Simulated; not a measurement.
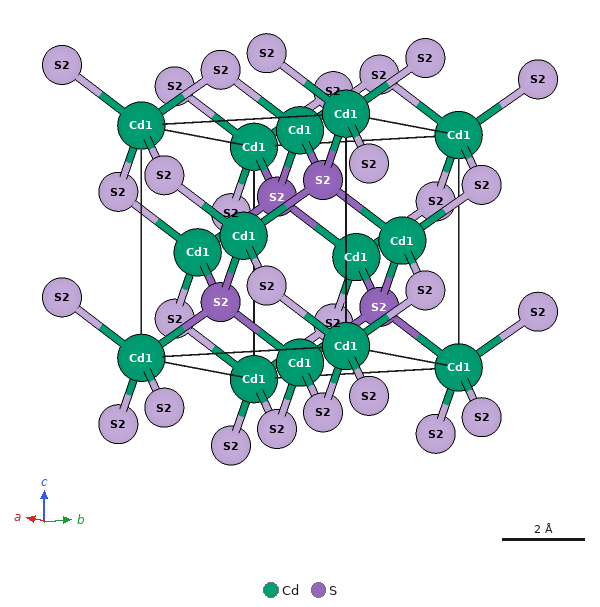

*The structure (ball-and-stick view of the cell 4 times as large as that of the calculation, set on its symmetry axes, seen at an oblique angle; neighbours outside the cell are drawn fainter; atoms are numbered from 1 in the order of the input).*

# Run report: CdS, band-structure calculation

- system: CdS (2 atoms in the cell)
- method: DFT, PBE, plane waves, PAW, no spin polarisation

The structure was built on a prototype by a generator. The geometry comes from this level: r2SCAN (a point of a series of strains). It belongs to a series of runs on one base structure; here: hydrostatic strain -2.0%. Figures and captions count atoms from 1; the log counts them from 0 in places.

**What the program printed**
```
scf.n_extra_bands = 4 over 13 filled bands (N_el = 26.0): the run solves 17 bands
Engine: dft, x86_64-unknown-linux-gnu
Pseudopotentials: kind: paw
Pseudopotential: Cd, paw, valence charge 20, recommended cutoff 420 eV (normal), Cd.paw
Pseudopotential: S, paw, valence charge 6, recommended cutoff 420 eV (normal), S.paw
Functional definition: PBE
  parameter kappa = 0.804
  parameter beta = 0.06672455060314922
  exchange = pbe_x(kappa = kappa, mu = beta*pi^2/3)
  correlation = pbe_c(beta = beta)
Crystal: 2 atoms, lattice volume = 47.797 Å³
Basis set: ecut = 420 eV, 941 PW (Γ), exchange–correlation on 60×60×60 points (8 copies of the dense FFT grid, shifted against one another)
Bands: 17, of which v1, the nominal top of the filled ones, is band 13 counted from 1 (12 counted from 0)
Symmetry: 24 space group operations
Space group: F-43m (ITA 216), of the structure as read, at distance tolerance 3.6e-5 Å
k-points: 29 of 512 (time reversal used)
Non-local potential: Cd, projectors of the file, l = 0: 3, l = 1: 2, l = 2: 2, l = 3: 1
Non-local potential: S, projectors of the file, l = 0: 2, l = 1: 2, l = 2: 2
PAW form: soft (Blöchl's): semilocal exchange-correlation on the pseudo side does not see the compensation charge
PAW one-centre angular grid: Cd, 590 points (default); XC on 64 Gauss nodes
PAW one-centre angular grid: S, 110 points (default); XC on 64 Gauss nodes
Initial density: superposition of atomic densities (neutral atoms: chi_scale 0, normalization atom), corrected by the library's trained network
Initial wavefunctions: pseudopotential atomic-orbital guess
Functional: x = pbe(κ = 0.804, μ = 0.2195149727645171), c = pbe(β = 0.06672455060314922)
SCF iter   1: F=—  HF=-9157.760125 eV  |F-HF|=—  |Δ(HF+E_count)|=         —  Δρ=5.92e-4  dr2=1.74e-4  ethr=1.77e-3  ⟨swp⟩=5.8  Hψ=2533  notcnv=0
preconditioner: auto → none  [insulator: Δε(μ)=1.220 eV  Ē_g=12.539 eV  σ=0.020 eV  W_gap=1.00  n_scr=14 (ndim 8)  ℏωp=22.8 eV  f_vac=0.122  D(μ)=0.00/eV (n_scr^D=0)  ε∞_Penn≈4.3]
SCF iter   2: F=—  HF=-9157.760774 eV  |F-HF|=—  |Δ(HF+E_count)|=   6.49e-4  Δρ=3.21e-4  dr2=2.88e-5  ethr=6.68e-7  ⟨swp⟩=2.7  Hψ=1152  notcnv=0
SCF iter   3: F=—  HF=-9157.760770 eV  |F-HF|=—  |Δ(HF+E_count)|=   3.86e-6  Δρ=1.14e-4  dr2=2.97e-6  ethr=1.11e-7  ⟨swp⟩=2.7  Hψ=942  notcnv=0
SCF iter   4: F=—  HF=-9157.760792 eV  |F-HF|=—  |Δ(HF+E_count)|=   2.14e-5  Δρ=3.08e-5  dr2=2.37e-7  ethr=1.14e-8  ⟨swp⟩=2.0  Hψ=754  notcnv=0
iter 5 did not close the SCF: its close was put off for the readings that it lacked (scf_convergence_deferred on its scf_iter line)
SCF iter   5: F=-9157.760793 eV  HF=-9157.760793 eV  |F-HF|=4.85e-8  |Δ(HF+E_count)|=   1.78e-6  Δρ=7.48e-6  dr2=3.84e-8  ethr=9.12e-10  ⟨swp⟩=2.0  Hψ=754  notcnv=0
SCF iter   6: F=-9157.760793 eV  HF=-9157.760793 eV  |F-HF|=1.80e-9  |Δ(HF+E_count)|=   6.44e-8  Δρ=3.52e-6  dr2=3.81e-9  ethr=1.48e-10  ⟨swp⟩=5.2  Hψ=2715  notcnv=0
SCF 1 converged in 6 iterations: F = -9157.760793 eV  dr2 = 3.81e-9
  greatest PAW one-centre occupation: 1.000 electrons in one spin orbital (limit 2), on the Cd atom at site 0 (counted from 0), in its partial waves of l = 0
NSCF: frozen V_eff on 6 k-points
SCF converged after 6 iterations
Free energy (F): -9157.760793 eV
Harris-Foulkes:  -9157.760793 eV  (|F-HF|=1.80e-9)
Internal energy: -9157.760793 eV  (E = F + TS)
E sigma→0 (E₀):  -9157.760793 eV
Fermi energy:    8.074102 eV
--- Per-component energies (eV) ---
  E_band       = -495.342175
  E_kinetic    = 613.021793
  E_local      = -3956.245639  (includes V_loc(G=0)·N_el)
  E_nonlocal   = 62.103351
  E_hartree    = 1820.327266
  E_xc         = -274.478104
  E_vxc        = -309.912113  (∫ρ·V_xc dr)
  E_paw        = -4683.635742  (= ΣΔE_a)
  E_vpaw       = -544.962612  (= ΣTr[D̂ρ^β])
  E_aug_tail   = 0.000016  (compensation charges beyond the density's cutoff)
  E_ewald      = -2738.853735
  E_smearing   = -0.000000  (= −TS)
  E_closure    = 0.000000  (closes the sum)
  Σ components = -9157.760793   (vs F -9157.760793, Δ=0.00e0)
--- Forces (eV/Å), atoms counted from 1 ---
  atom   1  Cd     0.00000000    -0.00000000     0.00000000
  atom   2  S     -0.00000000     0.00000000    -0.00000000
  max |Σ_I F_I| component: 1.30e-16 eV/Å
--- Stress (GPa, compression-positive) ---
        5.525931      -0.000000       0.000000
        0.000000       5.525931       0.000000
        0.000000       0.000000       5.525931
  P = ⅓ Tr σ = 5.5259 GPa (55.259 kbar)
--- Band table (eV; the first three rows and the last of 29) ---
  k-point 0: bands = ["-93.9236", "-54.9973", "-54.9973", "-54.9973", "-5.1518", "-0.4156", "-0.4156", "-0.4156", "0.1183", "0.1183", "7.4510", "7.4510", "7.4510", "8.6750", "13.9632", "13.9632", "13.9632"]
  k-point 1: bands = ["-93.9236", "-54.9974", "-54.9973", "-54.9973", "-5.0842", "-0.3908", "-0.3908", "-0.3606", "0.1171", "0.1171", "6.4062", "7.3201", "7.3201", "9.5129", "13.7158", "14.1706", "14.1706"]
  k-point 2: bands = ["-93.9236", "-54.9976", "-54.9973", "-54.9973", "-4.9199", "-0.3371", "-0.3371", "-0.1579", "0.1229", "0.1229", "4.8724", "7.0255", "7.0255", "10.3079", "13.7590", "14.4868", "14.4868"]
  k-point 28: bands = ["-93.9236", "-54.9978", "-54.9977", "-54.9976", "-4.5468", "-0.1648", "-0.1338", "0.0744", "0.1235", "0.8117", "3.3715", "5.0170", "5.1325", "12.8679", "13.0319", "14.7420", "15.4719"]
```

**File bands.tsv**
```
# k_distance	band_0	band_1	band_2	band_3	band_4	band_5	band_6	band_7	band_8	band_9	band_10	band_11	band_12	band_13	band_14	band_15	band_16
# fermi_ev = 8.074102
# lock_threshold_ev = 1e-6
# [0, 0, 0] at k_distance = 0.000000
# [-0.5, -0.5, 0] at k_distance = 1.090668
# [-0.375, -0.375, 0.25] at k_distance = 1.476277
# [-0.375, 0, 0.375] at k_distance = 2.144172
# [0, 0, 0.5] at k_distance = 2.812067
# [-0.5, -0.25, 0.25] at k_distance = 3.583285
# levels_relative_to = fermi_ev
# free_energy_ev = -9157.760793
# largest_residual_norms_ev = 4.632e-4 4.797e-4 4.565e-4 4.541e-4 5.476e-4 2.599e-4 2.999e-4 3.335e-4 2.362e-4 6.705e-4 5.461e-4 1.387e-3 1.373e-3 7.623e-4 8.523e-4 2.222e-3 1.708e-3
0.000000	-101.997695	-63.071358	-63.071358	-63.071358	-13.225886	-8.489723	-8.489723	-8.489723	-7.955776	-7.955776	-0.623056	-0.623056	-0.623056	0.600926	5.889065	5.889065	5.889065
1.090668	-101.997668	-63.072128	-63.071666	-63.071666	-12.618882	-8.265541	-8.101630	-8.101630	-7.858335	-7.474846	-4.737878	-2.633559	-2.633559	2.867909	3.772033	8.726443	10.369426
1.476277	-101.997669	-63.072007	-63.071810	-63.071617	-12.632450	-8.276140	-8.165072	-8.057648	-7.906305	-7.322859	-4.737981	-3.319030	-2.257470	3.604210	4.908030	7.926523	8.447361
2.144172	-101.997669	-63.072007	-63.071810	-63.071617	-12.632450	-8.276140	-8.165072	-8.057648	-7.906305	-7.322859	-4.737981	-3.319030	-2.257470	3.604210	4.908030	7.926523	8.447361
2.812067	-101.997674	-63.072117	-63.071475	-63.071475	-12.762056	-8.356957	-8.356957	-7.913656	-7.913656	-7.542075	-5.253443	-1.429399	-1.429399	2.443006	6.366989	6.366989	6.942080
3.583285	-101.997669	-63.071950	-63.071845	-63.071661	-12.620884	-8.238944	-8.207949	-7.999664	-7.950590	-7.262409	-4.702568	-3.057144	-2.941556	4.793794	4.957809	6.667927	7.397795
```

**File rho_z.tsv**
```
# z_ang	rho[e/angstrom^3]
# format = dft-planar-average/11
# lattice	0.000000000	2.880430546	2.880430546
# lattice	2.880430546	0.000000000	2.880430546
# lattice	2.880430546	2.880430546	0.000000000
# sites	2
# site	48	0.000000000	0.000000000	0.000000000
# site	16	1.440215273	1.440215273	1.440215273
0.000000	1.565210e0
0.135785	1.530822e0
0.271570	1.377959e0
0.407354	1.153392e0
0.543139	9.129534e-1
0.678924	7.012012e-1
0.814709	5.410675e-1
0.950494	4.343959e-1
1.086278	3.694846e-1
1.222063	3.302676e-1
1.357848	3.026633e-1
1.493633	2.768906e-1
1.629418	2.477524e-1
1.765202	2.145479e-1
1.900987	1.799867e-1
2.036772	1.478703e-1
2.172557	1.211020e-1
2.308342	1.010283e-1
2.444126	8.787015e-2
2.579911	8.176626e-2
2.715696	8.371485e-2
2.851481	9.641970e-2
2.987266	1.262798e-1
3.123050	1.859325e-1
3.258835	2.932690e-1
3.394620	4.637847e-1
3.530405	6.988397e-1
3.666190	9.765570e-1
3.801974	1.251326e0
3.937759	1.464602e0
```

**File v_z.tsv**
```
# z_ang	v_es[eV]	v_tot[eV]
# format = dft-planar-average/11
# xc	pbe
# density_cutoff_ev	1680
# datasets	Cd=:simpson_from_first_knot:soft	S=:simpson_from_first_knot:soft
# lattice	0.000000000	2.880430546	2.880430546
# lattice	2.880430546	0.000000000	2.880430546
# lattice	2.880430546	2.880430546	0.000000000
# sites	2
# site	48	0.000000000	0.000000000	0.000000000
# site	16	1.440215273	1.440215273	1.440215273
0.000000	2.754201e0	-9.102432e0
0.135785	1.987860e0	-1.015055e1
0.271570	1.211824e0	-1.104066e1
0.407354	6.011800e-1	-1.163946e1
0.543139	3.340021e-1	-1.182403e1
0.678924	4.752020e-1	-1.154938e1
0.814709	9.721385e-1	-1.082863e1
0.950494	1.723712e0	-9.732882e0
1.086278	2.619937e0	-8.389789e0
1.222063	3.555094e0	-6.925853e0
1.357848	4.482832e0	-5.425379e0
1.493633	5.491784e0	-3.843569e0
1.629418	6.692592e0	-2.100206e0
1.765202	8.024756e0	-2.626435e-1
1.900987	9.280056e0	1.504077e0
2.036772	1.024584e1	2.978031e0
2.172557	1.083792e1	4.020470e0
2.308342	1.111738e1	4.687984e0
2.444126	1.116726e1	4.996366e0
2.579911	1.102025e1	4.942030e0
2.715696	1.067974e1	4.622579e0
2.851481	1.009749e1	3.919046e0
2.987266	9.278651e0	2.686568e0
3.123050	8.328076e0	1.108924e0
3.258835	7.362832e0	-5.773382e-1
3.394620	6.453283e0	-2.257521e0
3.530405	5.616828e0	-3.854101e0
3.666190	4.845179e0	-5.349990e0
3.801974	4.126129e0	-6.734302e0
3.937759	3.448562e0	-7.972275e0
```

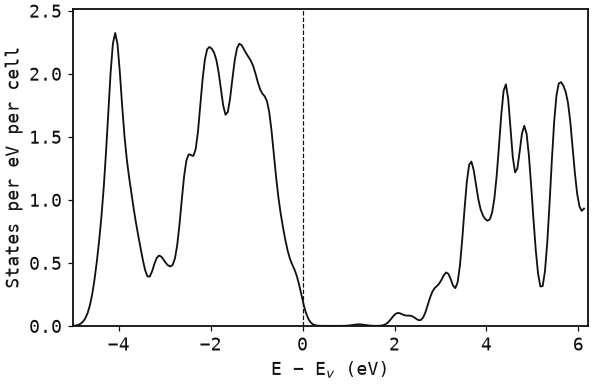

*Density of states (the curve is built from the levels of the k mesh with Gaussians 0.3 eV wide, which also blur the band edges), with energies from the valence-band top.*

There is a gap of 1.22 eV on the k-point mesh. Small ripples come from the finite k-point mesh.

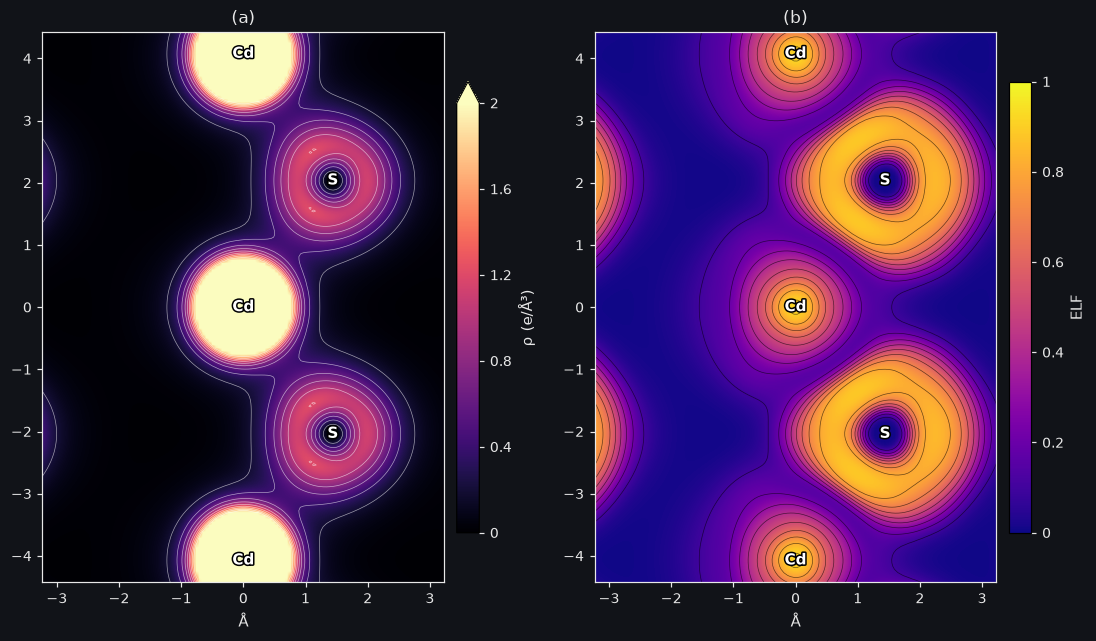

*(a) valence electron density; (b) electron localisation function on the (101) plane of the conventional cell.*

Cd–S (2.49 Å): the density is about 0.45 e/Å³ at the midpoint; the ELF is about 0.30 at the midpoint. Away from the nuclei the density in this plane falls to 0.01 e/Å³ at its lowest. The strong features right at Cd lie inside the PAW spheres (semicore, d or f shells) and say nothing about bonding. In a PAW calculation such maps are meaningful between the atoms, not at the nuclei.

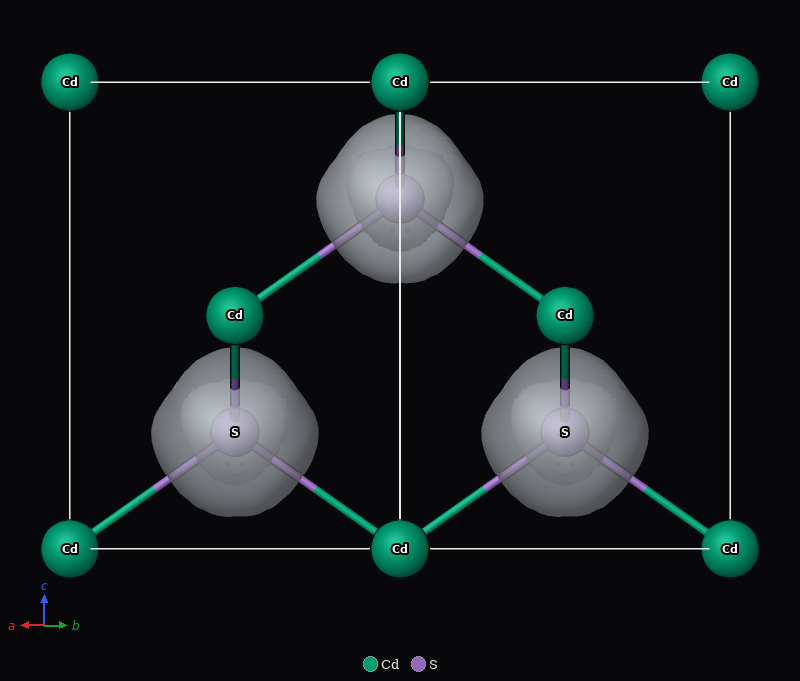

*Isosurface of the electron localisation function at 0.8 (grey), seen along [110]. Only the valence region is drawn (cores and ρ < 0.01 e/Å³ removed). Sticks mark near contacts. The outline is the cell set on symmetry axes.*

Profiles from the grid: Cd–S (2.49 Å): the ELF is about 0.30 at the midpoint.

The run was set up as follows.

**Input file**
```yaml
crystal:
  lattice:
    - [0.0, 2.8804305462, 2.8804305462]
    - [2.8804305462, 0.0, 2.8804305462]
    - [2.8804305462, 2.8804305462, 0.0]
  atoms:
    - { symbol: Cd, position: [0.0, 0.0, 0.0] }
    - { symbol: S, position: [0.25, 0.25, 0.25] }
kpoints:
  mp_grid: { grid: [8, 8, 8] }
  band_path:
    path:
      - [0.0, 0.0, 0.0]
      - [-0.5, -0.5, 0.0]
      - [-0.375, -0.375, 0.25]
      - [-0.375, 0.0, 0.375]
      - [0.0, 0.0, 0.5]
      - [-0.5, -0.25, 0.25]
    npoints: 1
hamiltonian:
  xc: pbe
scf:
  occupations: { method: fermi_dirac, width: 0.02 }
  n_extra_bands: 4
output:
  forces: true
  stress: true
  eigenvalues: true
  write_density: true
  write_potential: true
  elf: true
  volumetric_format: npy
```

Run as:
```bash
dft run input.yaml --threads 2 --pin off --max-ram 20275MiB --backend cpu --events-out ev --progress --plain --runs-dir out
```

**Summary**

- outcome: converged
- space group (tolerance 0.01 Å): F-43m (216)
- electrons treated: 26
- free energy: −9157.7608 eV
- Fermi energy: 8.074 eV
- gap on the k-point mesh: 1.22 eV
- pressure: 5.53 GPa
- largest force (length of the vector): under 0.001 eV/Å
- hardware: 2 threads of AMD EPYC (Zen 3), 288 GiB of memory available, shared host
- wall time: 1 s (CPU time 1.9 s)
- peak memory: 0.53 GiB

The cell is under a pressure of 5.5 GPa at this level, so it is not at its equilibrium volume.
